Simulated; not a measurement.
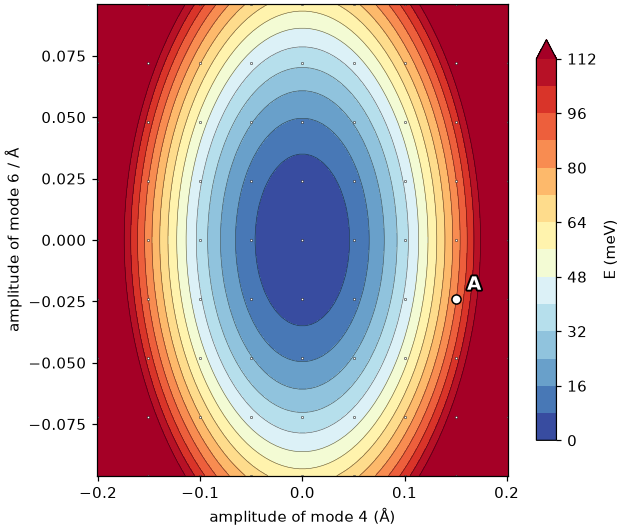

YbSn (P4/mmm, No. 123; 2 atoms in the cell). The energy is mapped over two normal modes frozen in (zone-centre modes of the 2-atom cell of this scan). The first coordinate is: amplitude of mode 4 (101 cm⁻¹), largest displacement; the second: amplitude of mode 6 (133 cm⁻¹), largest displacement. Nothing is relaxed (the cell and all other modes fixed). The scan uses a 9 × 9 grid; 25 points were computed and 56 follow by symmetry. Points are written as (first, second). All energies are given in meV per cell relative to the lowest grid point. Method: DFT PBEsol, scalar-relativistic, plane waves, PAW. Settings: cutoff 420 eV, k-mesh 14×14×10 in the order of the run's cell vectors, gaussian smearing 0.15 eV, no spin polarisation.

Drawn: filled contours, dots at the grid points, one colour for all values above the top of the scale, the point A. Between grid points the surface is interpolated.

Q: Is A at rest? If not, where is it pushed?

A: A, at (0.151 Å, −0.024 Å), is not a stationary point. The computed force is 1100 meV for each Å towards smaller values of the first coordinate and 350 meV for each Å towards larger values of the second coordinate.

The run behind this (2 atoms in its input) took 10 min of wall time on 2 threads of Intel Xeon at 2.6 GHz (Ice Lake). Launch command: `dft run input.yaml --threads 2 --pin off --max-ram 5120MiB --backend cpu --events-out ev --progress --plain --runs-dir out`. The host was shared, and the program was a development build.
